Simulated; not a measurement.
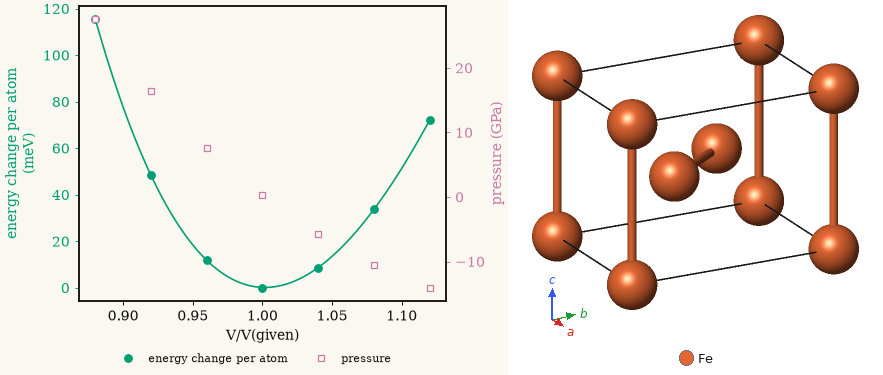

Computed with an electronic-structure code: plane-wave DFT, scalar-relativistic PAW made under PBE with cores redone for the functional, no dispersion; the given relaxed cell is scaled uniformly, energy at zero smearing counts from the unscaled cell, pressure at the given Fermi-Dirac smearing is positive in compression. Level: r2SCAN, spin-polarised. The state reached is ferromagnetic.

- wave cutoff: 500 eV
- smearing width: 0.05 eV
- k mesh: 10×10×15

Cell as given: a = 4.209 Å, b = 4.209 Å, c = 2.399 Å, α = 90.00°, β = 90.00°, γ = 120.00°; 3 atoms.

Caption: Energy change per atom and pressure against V/V(given) for Fe, space group P6/mmm (No. 191). The conventional cell is drawn beside the plot.

V(given) is 12.27 Å³/atom.

A third-order Birch–Murnaghan fit gives V0 = 12.29 Å³/atom, B0 = 163 GPa and B′ = 4.2. The energy change per atom is 115 meV at V/V(given) 0.88 and 72 meV at 1.12; the lowest computed point is at V/V(given) 1.00 (0 meV), and no other minimum shows. The pressure falls from 27.55 GPa at V/V(given) 0.88 to −14.07 GPa at 1.12, and changes sign near 1.00.

Limits of the calculation: search for a lower magnetic state is off.

One of the inputs:
```
crystal:
  lattice:
    - [4.1522672238, 0.0, 0.0]
    - [-2.0761336119, 3.5959688991, 0.0]
    - [0.0, 0.0, 2.366123406]
  atoms:
    - { symbol: Fe, position: [0.0, 0.0, 0.0], spin: 2.942 }
    - { symbol: Fe, position: [0.3333333333, 0.6666666667, 0.5], spin: 2.895 }
    - { symbol: Fe, position: [0.6666666667, 0.3333333333, 0.5], spin: 2.895 }
hamiltonian:
  xc: r2scan
  pseudopotentials:
    kind: paw
    paw:
      Fe: "pseudopotentials/Fe.paw"
basis:
  ecutwfc: 500
  fft_grid_basis: typed
kpoints:
  mp_grid: { grid: [10, 10, 15], shift: [0, 0, 0] }
magnetization:
  spin_polarized: true
scf:
  occupations: { method: fermi_dirac, width: 0.05 }
  lower_state_search: "off"
output:
  stress: true
```

Command:
```bash
dft run input.yaml --threads 1 --pin off --max-ram 3584MiB --backend cpu --events-out ev --progress --plain --runs-dir out
```

Time and hardware: 7 timed runs behind this (r2SCAN equation of state; inputs of 3 atoms) needed 64 to 80 s of wall time each (median 71 s), on one thread of Intel Xeon Platinum 8259CL (Skylake/Cascade Lake). The hosts were shared, so the times are rough. The program was a development build.
